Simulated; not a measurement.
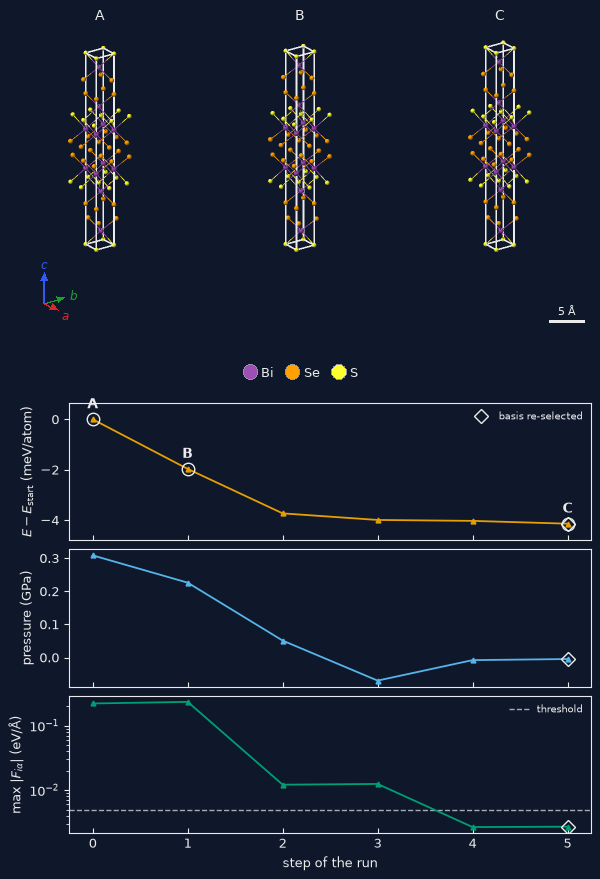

Frames of a relaxation of a crystal of Bi$_{2}$Se$_{2}$S (built on the tetradymite type), marked on the history of the run. The picture is a ball-and-stick view of the conventional cell (3 times the calculation's cell), seen slightly off an axis. Lengths and directions refer to the drawn axes.

Method: DFT, r2SCAN+rVV10, plane waves, PAW. Set-up: plane-wave cutoff 500 eV; k-point mesh 6 × 6 × 6; occupations fermi dirac; smearing width 0.02 eV; no spin polarisation; cell and atoms relaxed; force threshold 0.005 eV/Å.

Q: What happens along the run?

A: The largest moves relative to the cell, 0.099 Å, are those of Se atoms. By element the largest moves are Se 0.099 Å, Bi 0.036 Å. S stays in place. Cell: a = b unchanged at 4.095 Å, c 28.098 → 28.894 Å (+2.8 %). Volume +2.8 %. Among the contacts that change: Bi–Se 2.853 → 2.843 Å, Bi–S 2.975 → 2.984 Å. The space group stays R-3m (No. 166). Over 4 accepted moves (5 points after the start) the energy falls by 4.1 meV per atom. The largest force component goes from 0.22 to 0.0027 eV/Å. The pressure goes from 0.31 to 0.00 GPa. The SCF was repeated once at an unchanged geometry on a basis and grid sized afresh for the cell, which shifted the energy by 0.1 meV per atom at most. Energy changes below include the shifts from bases selected anew. From step 0 to 1: Se atoms move most (0.08 Å), volume +2.3 %, energy −2.0 meV per atom. From step 1 to 5: Bi atoms move most (0.03 Å), volume +0.5 %, energy −2.2 meV per atom.

```csv
step,"E − E(0), meV/atom","largest force component, eV/Å","pressure, GPa","volume, Å³/atom",note
0,0.00,0.2216,0.31,27.205,
1,-1.97,0.2347,0.23,27.832,
2,-3.73,0.0121,0.05,27.857,
3,-3.99,0.0125,-0.07,27.993,
4,-4.03,0.0027,-0.01,27.976,
5,-4.14,0.0027,0.00,27.976,"same geometry, new basis"
```

Cost: a run of the r2SCAN+rVV10 relaxation behind this (5 atoms in its input) took 76 s (wall time) on 2 threads of AMD EPYC 7R13 (Zen 3), with a peak memory of 1.2 GiB. Command: `dft run input.yaml --threads 2 --pin off --max-ram 18432MiB --backend cpu --events-out ev --progress --plain --runs-dir out`. The host was shared, and the program was a development build.
